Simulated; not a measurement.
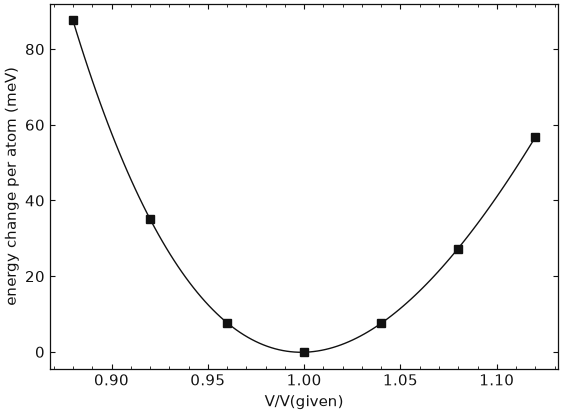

Plotted: energy change per atom against V/V(given) for Co, space group Fd-3m (No. 227).

Cell as given: a = 3.634 Å, b = 3.634 Å, c = 3.634 Å, α = 60.00°, β = 60.00°, γ = 60.00°; 2 atoms.

How it was computed, with an electronic-structure code: plane-wave DFT, scalar-relativistic PAW made under PBE with cores redone for the functional, no dispersion; the given relaxed cell is scaled uniformly, energy at zero smearing counts from the unscaled cell, pressure at the given Fermi-Dirac smearing is positive in compression. Level: RPBE, spin-polarised. The state reached is ferromagnetic.

- wave cutoff: 420 eV
- smearing width: 0.05 eV
- k mesh: 12×12×12

V(given) is 16.97 Å³/atom.

The numbers behind the figure:

```tsv
V/V(given)	energy change per atom (meV)
0.88	87.57
0.92	35.05
0.96	7.69
1.00	0.00
1.04	7.54
1.08	27.29
1.12	56.76
```

Limits of the calculation: search for a lower magnetic state is off.

Run times: 7 timed runs behind this (RPBE equation of state; inputs of 2 atoms) took 2.1 to 2.6 s of wall time each (median 2.3 s), on 2 threads (processor not recorded). The program was a development build.
